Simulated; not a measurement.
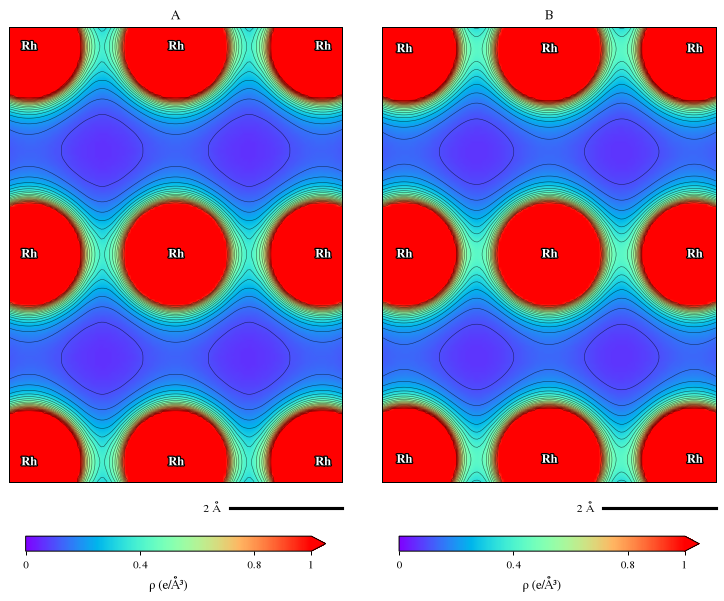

Rh. The valence charge density (pseudo) of two cells that differ in size, on the (101) plane of each (indices in the axes of the calculation cell), at one length scale and on one colour scale; one has 17.1 and the other 17.8 Å³ an atom.

All numbers below come from an electronic-structure code, DFT, r2SCAN, plane waves (500 eV) with PAW, scalar-relativistic.

In a PAW calculation such maps are meaningful between the atoms, not at the nuclei.

The larger cell:

```
CELL_PARAMETERS angstrom
2.60921 0.00000 0.00000
0.00000 2.60921 0.00000
0.00000 0.00000 2.60921
ATOMIC_POSITIONS crystal
Rh 0.00000 0.00000 0.00000
```

The smaller cell: a = 2.578 Å, b = 2.578 Å, c = 2.578 Å, α = 90.00°, β = 90.00°, γ = 90.00°.

### Which is the denser cell? Describe the effect of the change.

Panel B is the smaller cell, by 4 % in volume. From the larger cell to the smaller, the shortest Rh–Rh contact goes from 2.61 to 2.58 Å, and the density at its midpoint from 0.39 to 0.43 e/Å³; the pressure goes from −13 to −13 GPa; the largest moment (Rh) goes from 1.0 to 0.0 μB.

Run times: of two timed runs behind this (r2SCAN equation of state), the shorter needed 18 s of wall time and the longer 50 s, on 2 threads of Arm Neoverse N1. The hosts were shared with other jobs. The program was a development build.
